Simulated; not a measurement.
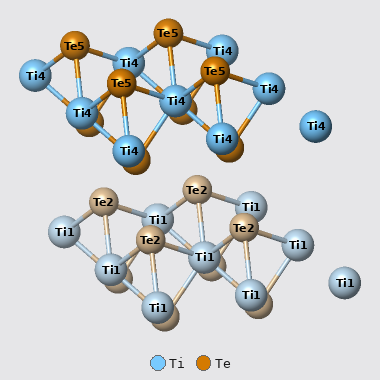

Two computed energy maps of cells of TiTe₂. The picture above is the structure of the first map (first grid point; the lower layer is drawn fainter).

Map 1

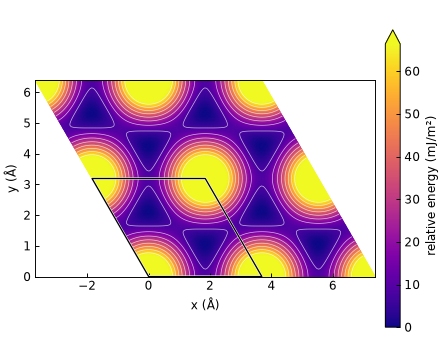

A bilayer of two TiTe₂ sheets of the 1H type (6 atoms in the cell). The upper layer of a bilayer is slid over the lower one; relaxed at each slide: nothing; the origin of the map has Te6 above Te2; the distance between the facing planes is held at 3.73 Å. Places are given modulo a cell vector. The map is drawn in real space over the plane of the slide. The grid has 6 × 6 points; 7 points were computed and 29 follow by symmetry. Energies: mJ/m², counted from the lowest grid point. At a held distance the lowest stacking need not be the one that binds best once the distance relaxes. Computed with an electronic-structure code, DFT PBE+D3(BJ), scalar-relativistic, plane waves, PAW. Settings: cutoff 420 eV, k-mesh 9×9×1, gaussian smearing 0.05 eV, no spin polarisation.

The picture shows a smooth colour map with a few white contour lines, the outline of one cell of the 2 × 2 shown, one colour for all values above the top of the scale. Between grid points the surface is interpolated.

Map 2

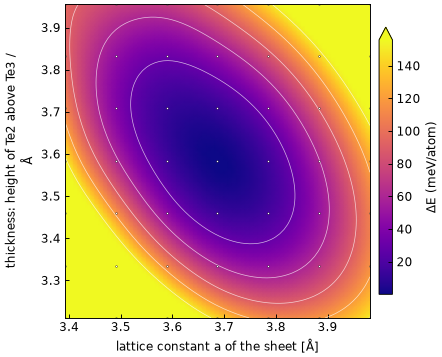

A two-dimensional sheet of TiTe₂ of the 1H type (3 atoms in the cell). The lattice constant and the thickness of a sheet are varied, nothing relaxed. First axis: lattice constant a of the sheet (both vectors scaled alike). Second axis: thickness: height of Te2 above Te3, all heights scaled alike. The scan uses a 7 × 7 grid. Points are written as (first, second). Energies: meV/atom, counted from the lowest grid point. This map comes from DFT PBE+D3(BJ), scalar-relativistic, plane waves, PAW. Settings: cutoff 420 eV, k-mesh 12×12×1, gaussian smearing 0.01 eV, no spin polarisation.

The picture shows a smooth colour map with a few white contour lines, dots at the grid points, one colour for all values above the top of the scale. Between grid points the surface is interpolated.

What does each map show?

Map 1: The lowest grid point is at (2/6, 4/6) of the cell vectors; the map holds 2 wells of about this depth. The highest grid point, (0/6, 0/6) of the cell vectors, lies 99 mJ/m² above the lowest. On the interpolated surface the easiest way out of the lowest well to a well of about the same depth near (4/6, 2/6) of the cell vectors passes a barrier of about 9 mJ/m². Facing atoms of the upper layer at the lowest point: Te above a hollow, the Ti behind them above Te; at the highest: Te above Te, the Ti behind them above Ti.
Map 2: The lowest grid point is at (3.687 Å, 3.584 Å). It is the only kind of minimum in the scanned range. The highest grid point, (3.392 Å, 3.211 Å), lies 508 meV/atom above the lowest. Round the minimum the valley is somewhat tilted: raising the first coordinate shifts the best value of the second coordinate downwards (coupling k₁₂/√(k₁₁k₂₂) about 0.5).

Run times: of two timed runs behind this (inputs of 3 to 6 atoms), the shorter needed 4.1 min of wall time and the longer 8 min, on one thread of AMD EPYC 9R14 (Zen 4) or Intel Xeon Platinum 8259CL (Skylake/Cascade Lake). Launch command: `dft run input.yaml --threads 1 --pin off --max-ram 3072MiB --backend cpu --events-out ev --progress --plain --runs-dir out`. The hosts were shared, and the program was a development build.
